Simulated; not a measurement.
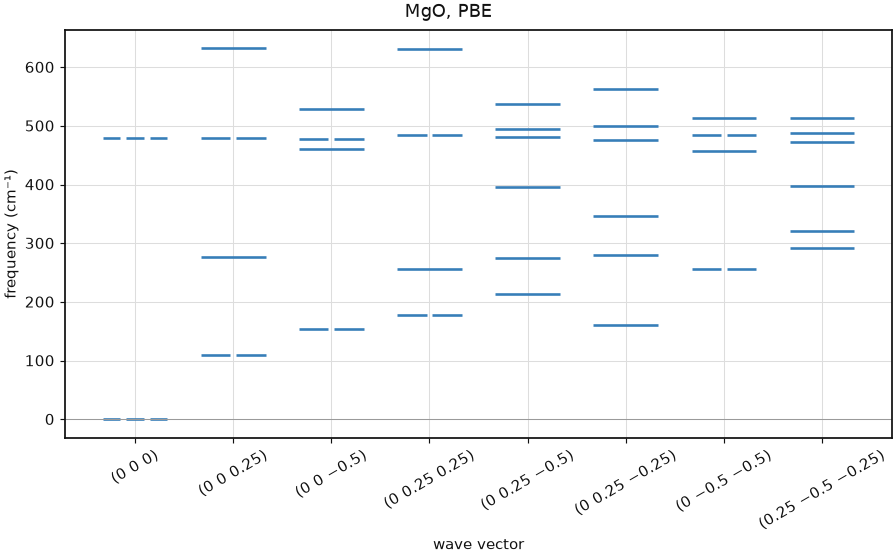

Plotted: phonon frequencies at several wave vectors (in fractions of the reciprocal vectors of the given cell) for MgO, space group F-43m (No. 216) (cell built by us, not taken from a database). Imaginary frequencies are drawn as negative.

Starting cell:
```
CELL_PARAMETERS angstrom
0.00000 2.30625 2.30625
2.30625 0.00000 2.30625
2.30625 2.30625 0.00000
ATOMIC_POSITIONS crystal
Mg 0.00000 0.00000 0.00000
O 0.25000 0.25000 0.25000
```

Calculation: harmonic phonon frequencies at the irreducible points of a q mesh with atoms at rest in the given cell, q in fractions of the reciprocal cell vectors, no long-range term at q = 0, imaginary frequencies are negative, the first points where there are many; plane waves with PAW datasets. Level: PBE, no spin polarisation.

| setting | value |
| --- | --- |
| wave cutoff | 420 eV |
| k mesh | 8×8×8 |
| occupations | fixed |
| pressure | 0 GPa |
| phonon method | linear response |
| q mesh | 4×4×4 |

> Are there unstable modes?

No frequency is imaginary, so the structure is stable to these displacements at the wave vectors computed.

> What is the highest frequency?

The highest mode among the wave vectors computed lies at 632.1 cm⁻¹, at (0 0 0.25) (at the zone centre itself the field of polar modes is left out).

The PBE phonon run behind this took 1.9 min (wall time) on one thread of Arm Neoverse V2, with a peak memory of 0.64 GiB. The command was `dft run input.yaml --threads 1 --pin off --max-ram 2560MiB --backend cpu --events-out ev --progress --plain --runs-dir out`. The host was shared with other jobs. The program was a development build.
